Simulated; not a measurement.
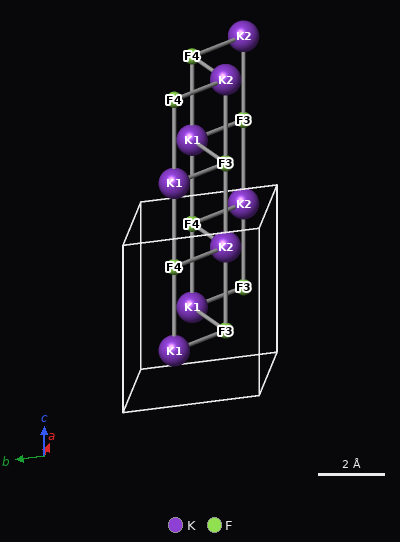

**Figure 1.** The structure as given in the input (ball-and-stick view of the cell of the calculation, repeated 2 × 1 × 2, seen at an oblique angle; atoms are numbered from 1 in the order of the input). Near neighbours in the crystal (not all of them lie inside the picture): K has 5 F at 2.62 to 2.69 Å; F has 5 K at 2.62 to 2.69 Å.

**KF: one change and its effect**

System: KF (4 atoms in the cell).
Method of the first run: DFT, PBEsol, plane waves, PAW, no spin polarisation.

The structure was built on a prototype by a generator. The geometry comes from this level: PBE. Text and figures count atoms from 1; the logs count them from 0 in places.

## Input file, the first run
```yaml
crystal:
  lattice:
    - [4.5461919398, 0.0, 0.0]
    - [-2.2730959699, 3.9371177103, 0.0]
    - [0.0, 0.0, 5.3759895421]
  atoms:
    - { symbol: K, position: [0.3333333333, 0.6666666667, 0.25] }
    - { symbol: K, position: [0.6666666667, 0.3333333333, 0.75] }
    - { symbol: F, position: [0.6666666667, 0.3333333333, 0.25] }
    - { symbol: F, position: [0.3333333333, 0.6666666667, 0.75] }
kpoints:
  mp_grid: { grid: [6, 6, 4] }
hamiltonian:
  xc: pbesol
scf:
  occupations: { method: fermi_dirac, width: 0.02 }
relax:
  f_tol: 0.005
  cell: {}
```

Hardware: 2 threads of an x86-64 CPU, shared host.

## Output, shortened to warnings, some set-up lines, iterations and results (the first run)
```
Basis set: ecut = 420 eV, 1859 PW (Γ), exchange–correlation on 64×64×72 points (8 copies of the dense FFT grid, shifted against one another)
Symmetry: 24 space group operations
k-points: 21 of 144
Initial density: superposition of atomic densities (neutral atoms: chi_scale 0, normalization atom), corrected by the library's trained network
[...]
SCF iter   1: F=—  HF=-4638.030260 eV  |F-HF|=—  |Δ(HF+E_count)|=         —  Δρ=8.22e-3  dr2=3.96e-2  ethr=1.77e-3  ⟨swp⟩=6.2  Hψ=2214  notcnv=0
SCF iter   2: F=—  HF=-4638.019975 eV  |F-HF|=—  |Δ(HF+E_count)|=   1.03e-2  Δρ=2.53e-3  dr2=3.52e-3  ethr=1.24e-4  ⟨swp⟩=2.0  Hψ=966  notcnv=0
SCF iter   3: F=—  HF=-4638.019312 eV  |F-HF|=—  |Δ(HF+E_count)|=   6.63e-4  Δρ=6.45e-4  dr2=2.68e-4  ethr=1.10e-5  ⟨swp⟩=2.0  Hψ=776  notcnv=0
SCF iter   4: F=—  HF=-4638.019649 eV  |F-HF|=—  |Δ(HF+E_count)|=   3.37e-4  Δρ=1.28e-4  dr2=1.74e-5  ethr=8.39e-7  ⟨swp⟩=2.0  Hψ=754  notcnv=0
SCF iter   5: F=—  HF=-4638.019631 eV  |F-HF|=—  |Δ(HF+E_count)|=   1.81e-5  Δρ=2.26e-5  dr2=8.66e-7  ethr=5.43e-8  ⟨swp⟩=2.0  Hψ=812  notcnv=0
[... 38 lines ...]
SCF iter   5: F=—  HF=-4638.043242 eV  |F-HF|=—  |Δ(HF+E_count)|=   2.30e-9  Δρ=2.47e-6  dr2=3.54e-9  ethr=4.32e-11  ⟨swp⟩=2.0  Hψ=672  notcnv=0
SCF iter   6: F=—  HF=-4638.043242 eV  |F-HF|=—  |Δ(HF+E_count)|=  3.26e-10  Δρ=6.70e-7  dr2=2.55e-10  ethr=1.11e-11  ⟨swp⟩=3.0  Hψ=743  notcnv=0
SCF iter   7: F=-4638.043242 eV  HF=-4638.043242 eV  |F-HF|=1.82e-12  |Δ(HF+E_count)|=  5.82e-11  Δρ=7.07e-8  dr2=2.90e-12  ethr=1.00e-12  ⟨swp⟩=2.3  Hψ=1529  notcnv=0
SCF 6 converged in 7 iterations: F = -4638.043242 eV  dr2 = 2.90e-12
relax step   6: F+E_penalty+E_count = -4638.04324207 eV  Δ(F+E_penalty+E_count) = +7.153e-4 eV  max|allowed force component| = 5.277e-17 eV/Å  Δτ_max = 0.0000 Å  P = -0.021 …
basis re-selected at this cell: Δ(F+E_penalty+E_count) = +7.153e-4 eV, ΔP = -0.011 GPa vs the last step (what re-selecting the basis moved, of the pressure what is left beyond the Pulay correction that the steps carried, after the strain that the cell walked since its last selection, with what the …
SCF converged after 7 iterations
Free energy (F): -4638.043242 eV
Harris-Foulkes:  -4638.043242 eV  (|F-HF|=1.82e-12)
Internal energy: -4638.043242 eV  (E = F + TS)
E sigma→0 (E₀):  -4638.043242 eV
Fermi energy:    2.930669 eV
--- Per-component energies (eV) ---
  E_band       = -290.021062
  E_kinetic    = 922.509883
  E_local      = -2598.551876  (includes V_loc(G=0)·N_el)
  E_nonlocal   = 174.495695
  E_hartree    = 967.212222
  E_xc         = -426.408687
  E_vxc        = -532.973783  (∫ρ·V_xc dr)
  E_paw        = -1910.535576  (= ΣΔE_a)
  E_vpaw       = -189.929484  (= ΣTr[D̂ρ^β])
  E_aug_tail   = 0.004038  (compensation charges beyond the density's cutoff)
  E_ewald      = -1767.069597
  E_core_change = 0.300656  (= ΣΔE_core)
  E_smearing   = -0.000000  (= −TS)
  E_closure    = -0.000000  (closes the sum)
  Σ components = -4638.043242   (vs F -4638.043242, Δ=0.00e0)
--- Forces (eV/Å), atoms counted from 1 ---
  atom   1  K      0.00000000    -0.00000000     0.00000000
  atom   2  K      0.00000000     0.00000000    -0.00000000
  atom   3  F      0.00000000     0.00000000    -0.00000000
  atom   4  F      0.00000000    -0.00000000     0.00000000
  max |Σ_I F_I| component: 2.78e-17 eV/Å
--- Stress (GPa, compression-positive) ---
       -0.027420       0.000000      -0.000000
        0.000000      -0.027420       0.000000
        0.000000       0.000000      -0.009039
  P = ⅓ Tr σ = -0.0213 GPa (-0.213 kbar)
--- Relaxed structure (4 steps of the walk, 4 accepted, 2 SCFs on fresh bases) ---
  F+E_penalty+E_count = -4638.04324207 eV   max|allowed force component| = 5.277e-17 eV/Å   (the final SCF, on the basis selected at the relaxed cell)
  cell:  # Å, volume = 90.9396 Å³
    - [4.467869383171489, 0.0, 3.2574372244857893e-18]
    - [-2.2339346915857443, 3.869288386617219, -1.6287186122428949e-18]
    - [3.852003761582811e-18, -1.8828806576572882e-34, 5.26043339839053]
  atoms:
    - { symbol: K, position: [0.33333333333333337, 0.6666666666666667, 0.24999999999999997] }
[...]
```

The input of the second run differs as follows (lines with − go, lines with + come):
```diff
-  xc: pbesol
+  xc: r2scan
```

How does the second run compare with the first run?

The total energies belong to different methods, so their difference says nothing on which is more stable or more accurate. The volume per atom goes from 22.73 to 22.96 Å³. The functional changes from PBEsol to r2SCAN. The SCF takes 19 iterations over all geometry steps against 36. The default cutoff goes from 420 to 500 eV with the change.

## Output, shortened to warnings, some set-up lines, iterations and results (the second run)
```
Basis set: ecut = 500 eV, 2449 PW (Γ), exchange–correlation on 144×144×160 points (64 copies of the dense FFT grid, shifted against one another)
Symmetry: 24 space group operations
k-points: 21 of 144
Initial density: superposition of atomic densities (neutral atoms: chi_scale 0, normalization atom), corrected by the library's trained network
[...]
SCF iter   1: F=—  HF=-4710.044919 eV  |F-HF|=—  |Δ(HF+E_count)|=         —  Δρ=7.23e-3  dr2=5.10e-2  dr2_τ=5.48e-2  ethr=1.77e-3  ⟨swp⟩=6.4  Hψ=2237  notcnv=0
SCF iter   2: F=—  HF=-4710.123389 eV  |F-HF|=—  |Δ(HF+E_count)|=   7.85e-2  Δρ=3.40e-3  dr2=4.20e-3  dr2_τ=1.13e-3  ethr=1.59e-4  ⟨swp⟩=3.0  Hψ=1048  notcnv=0
SCF iter   3: F=—  HF=-4710.122898 eV  |F-HF|=—  |Δ(HF+E_count)|=   4.91e-4  Δρ=1.34e-3  dr2=1.26e-3  dr2_τ=1.11e-4  ethr=1.31e-5  ⟨swp⟩=3.0  Hψ=798  notcnv=0
SCF iter   4: F=—  HF=-4710.122659 eV  |F-HF|=—  |Δ(HF+E_count)|=   2.39e-4  Δρ=2.59e-4  dr2=4.63e-5  dr2_τ=5.57e-6  ethr=3.94e-6  ⟨swp⟩=3.0  Hψ=775  notcnv=0
SCF iter   5: F=—  HF=-4710.122706 eV  |F-HF|=—  |Δ(HF+E_count)|=   4.64e-5  Δρ=5.00e-5  dr2=3.64e-6  dr2_τ=1.90e-7  ethr=1.45e-7  ⟨swp⟩=2.0  Hψ=752  notcnv=0
[... 15 lines ...]
SCF iter   4: F=—  HF=-4710.139334 eV  |F-HF|=—  |Δ(HF+E_count)|=   7.55e-8  Δρ=1.03e-6  dr2=8.00e-10  dr2_τ=2.03e-10  ethr=2.86e-10  ⟨swp⟩=2.0  Hψ=714  notcnv=0
SCF iter   5: F=—  HF=-4710.139334 eV  |F-HF|=—  |Δ(HF+E_count)|=   2.90e-9  Δρ=2.39e-7  dr2=7.61e-11  dr2_τ=8.52e-12  ethr=2.50e-12  ⟨swp⟩=2.0  Hψ=714  notcnv=0
SCF iter   6: F=-4710.139334 eV  HF=-4710.139334 eV  |F-HF|=5.46e-12  |Δ(HF+E_count)|=  2.88e-10  Δρ=5.67e-8  dr2=2.39e-12  dr2_τ=5.09e-13  ethr=1.00e-12  ⟨swp⟩=4.0  Hψ=1264  …
SCF 3 converged in 6 iterations: F = -4710.139334 eV  dr2 = 2.39e-12
relax step   3: F+E_penalty+E_count = -4710.13933358 eV  Δ(F+E_penalty+E_count) = +1.359e-3 eV  max|allowed force component| = 2.891e-17 eV/Å  Δτ_max = 0.0000 Å  P = +0.021 …
basis re-selected at this cell: Δ(F+E_penalty+E_count) = +1.359e-3 eV, ΔP = +0.013 GPa vs the last step (what re-selecting the basis moved, of the pressure what is left beyond the Pulay correction that the steps carried, after the strain that the cell walked since its last selection, with what the …
SCF converged after 6 iterations
Free energy (F): -4710.139334 eV
Harris-Foulkes:  -4710.139334 eV  (|F-HF|=5.46e-12)
Internal energy: -4710.139334 eV  (E = F + TS)
E sigma→0 (E₀):  -4710.139334 eV
Fermi energy:    2.704679 eV
--- Per-component energies (eV) ---
  E_band       = -318.065974
  E_kinetic    = 927.482288
  E_local      = -2614.147097  (includes V_loc(G=0)·N_el)
  E_nonlocal   = 170.511281
  E_hartree    = 977.938651
  E_xc         = -428.991437
  E_vxc        = -609.497521  (∫ρ·V_xc dr)
  E_paw        = -1981.379788  (= ΣΔE_a)
  E_vpaw       = -188.502667  (= ΣTr[D̂ρ^β])
  E_aug_tail   = 0.002088  (compensation charges beyond the density's cutoff)
  E_vtau       = 40.208371  (kinetic-family band-sum trace: ∫τ·v_τ [+ j·A + Jᵃ·Aᵃ] dr)
  E_ewald      = -1761.100165
  E_core_change = -0.455153  (= ΣΔE_core)
  E_smearing   = -0.000000  (= −TS)
  E_closure    = 0.000000  (closes the sum)
  Σ components = -4710.139334   (vs F -4710.139334, Δ=0.00e0)
--- Forces (eV/Å), atoms counted from 1 ---
  atom   1  K     -0.00000000    -0.00000000     0.00000000
  atom   2  K      0.00000000     0.00000000     0.00000000
  atom   3  F     -0.00000000     0.00000000     0.00000000
  atom   4  F      0.00000000    -0.00000000     0.00000000
  max |Σ_I F_I| component: 4.63e-18 eV/Å
--- Stress (GPa, compression-positive) ---
        0.013841      -0.000000      -0.000000
        0.000000       0.013841      -0.000000
       -0.000000      -0.000000       0.036512
  P = ⅓ Tr σ = 0.0214 GPa (0.214 kbar)
--- Relaxed structure (2 steps of the walk, 2 accepted, 1 SCFs on fresh bases) ---
  F+E_penalty+E_count = -4710.13933358 eV   max|allowed force component| = 2.891e-17 eV/Å   (the final SCF, on the basis selected at the relaxed cell)
  cell:  # Å, volume = 91.8228 Å³
    - [4.484715755116485, 0.0, 2.7694994289241e-18]
    - [-2.2423578775582427, 3.8838777726831877, -1.38474971446205e-18]
    - [3.275004699315771e-18, -3.765761315314577e-35, 5.271695001027631]
  atoms:
[...]
```

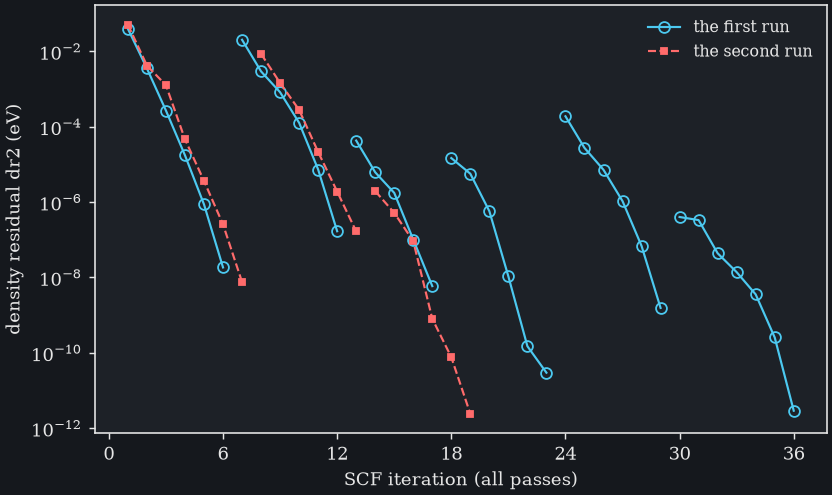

**Figure 2.** Convergence of the two runs: density residual dr2 against the SCF iteration. A break in a curve parts two SCF passes. The first run takes 36 iterations in all, and the second run takes 19.

## The two runs side by side

| quantity | the first run | the second run |
| --- | --- | --- |
| outcome | converged | converged |
| free energy per atom (eV) | −1159.5108 | −1177.5348 |
| pressure (GPa) | −0.02 | 0.02 |
| volume per atom (Å³) | 22.73 | 22.96 |
| largest force (eV/Å) | 0.000 | 0.000 |
| SCF iterations | 36 | 19 |
| irreducible k-points | 21 | 21 |
| wall time (shared host) | 19 s | 26 s |
